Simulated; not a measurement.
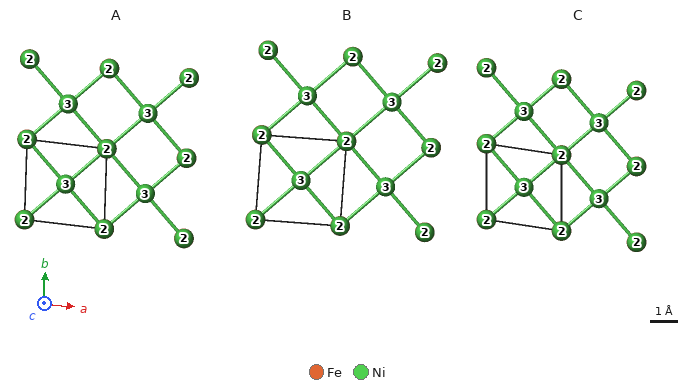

3 geometries from one relaxation of a crystal of FeNi₂ (a generated structure, set up in Cmmm) (coarse preliminary run), in shuffled order. The picture is a ball-and-stick view of the cell of the calculation, repeated 2 × 2 × 1 with one cell outlined, seen along the c axis.

Theory: DFT PBE, scalar-relativistic, plane waves, PAW. Settings: plane-wave cutoff 420 eV; k-point mesh 6 × 6 × 4; occupations gaussian; smearing width 0.1 eV; collinear spin; cell and atoms relaxed; force threshold 0.04 eV/Å; at most 70 steps.

> Put them in the order of the run, from the start to the converged end.

C, A, B. They are steps 0, 2, 10, at +1415 meV per atom, +316 meV per atom relative to the last. After 8 accepted moves (10 points after the start) the energy has fallen by 1415 meV per atom. All forces vanish by symmetry, so only the cell relaxes. Pressure: 111.61 GPa at the start and −0.09 GPa at the end. At 2 points the geometry stayed and the basis and grid were re-selected for the new cell (energy shift of 70.7 meV per atom at most each time). The atoms keep their places relative to the cell (all moves are under 0.005 Å). The volume changes by +47.4 %, with a = b 2.836 → 3.172 Å (+11.9 %), c 3.853 → 4.487 Å (+16.5 %), γ 98.6° → 90.0°. Some distances before and after: Ni–Ni 1.849 → 2.243 Å, Fe–Ni 1.926 → 2.244 Å, Ni–Ni 2.150 → 2.243 Å. The space group (tolerance 0.01 Å) goes from Cmmm (No. 65) to P4/mmm (No. 123).

Limits of the set-up: the k-point mesh may be coarse for a cell with partly filled bands.

The PBE cell relaxation behind this (3 atoms in its input) took 26 s of wall time on 4 threads of Arm Neoverse V1, with a peak memory of 0.43 GiB. Command: `dft run input.yaml --threads 4 --pin off --max-ram 8192MiB --backend cpu --events-out ev --progress --plain --runs-dir out`. The host was shared, and the program was a development build.
